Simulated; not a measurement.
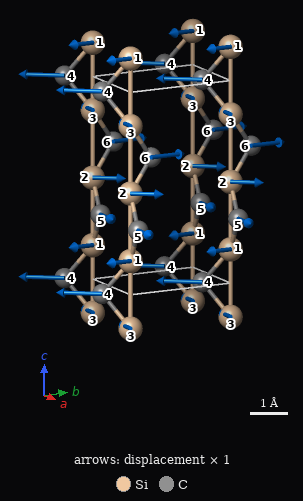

This is a relaxation of solid SiC (built on the random type) (coarse preliminary run). The starting structure is drawn; blue arrows show the displacements (the part carried along by the change of the cell is left out), at their true length.

The picture is a ball-and-stick view of the cell of the calculation, seen slightly off an axis.

Case: random cell with space group P3_121 (No. 152).

Method: DFT PBE, scalar-relativistic, plane waves, PAW.

Input file:
```yaml
crystal:
  lattice:
    - [3.9341313617, 0.0, 0.0]
    - [-1.9670656808, 3.407057701, 0.0]
    - [0.0, 0.0, 5.6313263351]
  atoms:
    - { symbol: Si, position: [0.0, 0.0, 0.1666666667] }
    - { symbol: Si, position: [0.0, 0.0, 0.5] }
    - { symbol: Si, position: [0.0, 0.0, 0.8333333333] }
    - { symbol: C, position: [0.7949654033, 0.7949654033, 0.0] }
    - { symbol: C, position: [0.2050345967, 0.0, 0.3333333333] }
    - { symbol: C, position: [0.0, 0.2050345967, 0.6666666667] }
basis:
  ecutwfc: 420
kpoints:
  mp_grid: { grid: [6, 6, 4] }
hamiltonian:
  xc: pbe
scf:
  occupations: { method: gaussian, width: 0.1 }
  lower_state_search: "off"
output:
  forces: true
  stress: true
  eigenvalues: true
relax:
  adjacent_minimum: "off"
  f_tol: 0.04
  max_steps: 70
  cell: { stress_tol: 0.4 }
```

Launched with:
```bash
dft run input.yaml --threads 1 --pin off --max-ram 2560MiB --backend cpu --events-out ev --progress --plain --runs-dir out
```

### Atoms of which element are displaced furthest, and by how much?

Carbon: up to 1.32 Å, against 0.96 Å for silicon.

### What happened in the run?

The largest moves relative to the cell, 1.32 Å, are those of C4, C5 and C6. C5 goes along +a. Largest moves by element: C 1.32 Å, Si 0.96 Å. The volume changes by −33.6 %, with a = b 3.934 → 2.870 Å (−27.0 %), c 5.631 → 7.027 Å (+24.8 %). Near-neighbour distances that change, for instance: Si1–C4 3.720 → 2.029 Å, Si1–Si2 4.359 → 2.869 Å, Si1–C4 (another image) 3.265 → 2.030 Å, Si1–Si1 3.934 → 2.870 Å. New near contacts form: Si1–C4 (3.27 → 2.03 Å), Si1–C4 (3.72 → 2.03 Å), Si1–C5 (3.27 → 2.03 Å), Si1–C5 (3.72 → 2.03 Å). Near contacts open: Si1–Si2 (1.88 → 2.87 Å), Si1–Si3 (1.88 → 2.87 Å), Si2–Si3 (1.88 → 2.87 Å). Among the angles between lasting bonds that change: C5–Si2–C6 142.0° → 180.0°, Si2–C6–Si3 98.6° → 90.0°. The space group (tolerance 0.01 Å) goes from P3_121 (No. 152) to Fm-3m (No. 225). After 18 accepted moves (20 points after the start) the energy has fallen by 61.348 eV per cell of the calculation. Largest force component: 57 eV/Å at the start, 0.0022 eV/Å at the end. Pressure: 280.12 GPa at the start and 0.01 GPa at the end. The SCF was repeated twice at an unchanged geometry on a basis and grid sized afresh for the cell, which shifted the energy by 69.1 meV per cell of the calculation at most. The run took 78 s on 1 thread of Arm Neoverse V1, on a shared host, peak memory 0.34 GiB.
